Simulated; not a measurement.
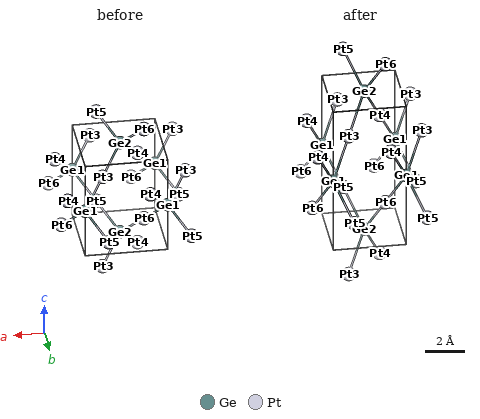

The structure of crystalline GePt$_{2}$ (a generated structure, set up in P4_2/nnm) (coarse preliminary run) before (left) and after (right) a relaxation, at one scale.

The picture is a ball-and-stick view of the cell of the calculation, seen from a free direction.

These are results of DFT PBE, scalar-relativistic, plane waves, PAW, not measurements. Settings: plane-wave cutoff 420 eV; k-point mesh 4 × 4 × 4; occupations gaussian; smearing width 0.1 eV; no spin polarisation; cell and atoms relaxed; force threshold 0.04 eV/Å; at most 70 steps.

Question: Summarise the run.

Answer: The energy falls by 2265 meV per atom in 15 accepted moves (19 points after the start). All forces vanish by symmetry, so only the cell relaxes. Pressure: 81.55 GPa at the start and 0.03 GPa at the end. The line search rejected the trial step at point 8 of the run, counted from 0. At 3 points the geometry stayed and the basis and grid were re-selected for the new cell (energy shift of 208 meV per atom at most each time). No atom moves by more than 0.005 Å relative to the cell. Cell: a = b 4.326 → 3.816 Å (−11.8 %), c 5.335 → 8.247 Å (+54.6 %). Volume +20.3 %. Near-neighbour distances that change, for instance: Ge1–Pt3 2.029 → 2.464 Å, Pt3–Pt4 3.059 → 2.698 Å. Bond angles that change, for instance: Pt3–Ge2–Pt4 97.8° → 66.4°, Pt3–Ge2–Pt5 115.6° → 134.4°. The space group stays P4_2/nnm (No. 134).

Cost: the PBE cell relaxation behind this (6 atoms in its input) took 2.7 min (wall time) on one thread of Intel Xeon at 2.7 GHz, with a peak memory of 0.46 GiB. Launch command: `dft run input.yaml --threads 1 --pin off --max-ram 2560MiB --backend cpu --events-out ev --progress --plain --runs-dir out`. The host was shared, so the time is rough. The program was a development build.
